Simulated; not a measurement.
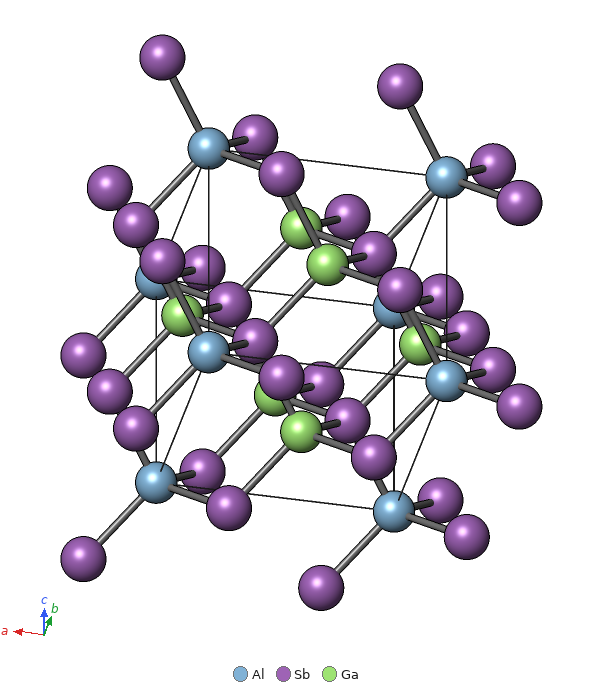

Shown here is a ball-and-stick view of the crystal, taken from a general direction. One conventional unit cell is framed, with atoms on its boundary repeated. Bonded neighbours in the next cells are drawn too.

AlGa$_{3}$Sb$_{4}$, space group P-43m (No. 215), a = 6.14 Å, b = 6.14 Å, c = 6.14 Å, α = 90.00°, β = 90.00°, γ = 90.00°.

Method used: difference of finished runs, DFT, PBE, plane waves, PAW. It ran with a basis cut at 420 eV.

Classify it as metallic or gapped, with the value.

A semiconductor at this level, with a gap of 0.27 eV.

It goes back to a structure type filled with these elements by a generator (whether the compound takes this form wasn't checked). Earlier steps of the study, as a rule a relaxation of our own, may have changed the cell and positions, so they can lie some per cent off the listed ones. A calculation with the program used it as input.
